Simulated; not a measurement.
Pt (P-6m2, No. 187): coordinates from a relaxation with DFT PBEsol, scalar-relativistic, plane waves, PAW; the starting structure was generated, so it need not be a known form of this composition.

```cif
data_structure
_symmetry_space_group_name_H-M 'P 1'
_symmetry_Int_Tables_number 1
_cell_length_a 2.7482
_cell_length_b 2.7482
_cell_length_c 18.4438
_cell_angle_alpha 90.000
_cell_angle_beta 90.000
_cell_angle_gamma 120.000
_cell_volume 120.63
loop_
_atom_site_label
_atom_site_type_symbol
_atom_site_fract_x
_atom_site_fract_y
_atom_site_fract_z
_atom_site_occupancy
Pt1 Pt 0.00000 0.00000 0.74846 1
Pt2 Pt 0.33333 0.66667 0.87354 1
Pt3 Pt 0.00000 0.00000 0.00000 1
Pt4 Pt 0.33333 0.66667 0.12646 1
Pt5 Pt 0.00000 0.00000 0.25154 1
Pt6 Pt 0.66667 0.33333 0.37496 1
Pt7 Pt 0.33333 0.66667 0.50000 1
Pt8 Pt 0.66667 0.33333 0.62504 1
```

What will an iDPC-like image along [001] show? Simulated as the projected potential of neutral atoms (B = 0.5 Å²) blurred by a 0.82 Å probe, the thin-sample limit of integrated differential phase contrast. Shot noise was added.

Answer. The columns repeat on a hexagonal net with a repeat of 2.75 Å (plane group p6mm). The brightest columns hold 3 Pt per repeat; in falling brightness follow 2 Pt (about 55 %). Brightness is counted from the darkest point of the image. The shortest distance between visible columns is 1.59 Å in projection. Along the beam the structure repeats every 18.44 Å (by the cell; the image doesn't show it).

```
column  atoms along the beam per repeat  peak brightness
    Pt                             3 Pt            100 %
    Pt                             2 Pt             55 %
```

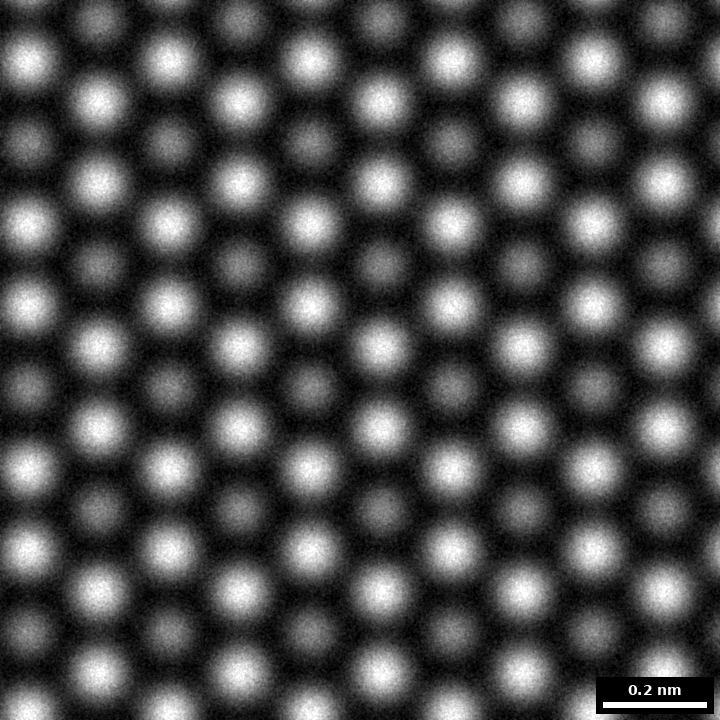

The simulated image.

Run time: the PBEsol cell relaxation behind this (8 atoms in its input) took 8 min of wall time on one thread of Arm Neoverse V1, with a peak memory of 0.76 GiB. The command was `dft run input.yaml --threads 1 --pin off --max-ram 2560MiB --backend cpu --events-out ev --progress --plain --runs-dir out`. The host was shared with other jobs. The program was a development build.
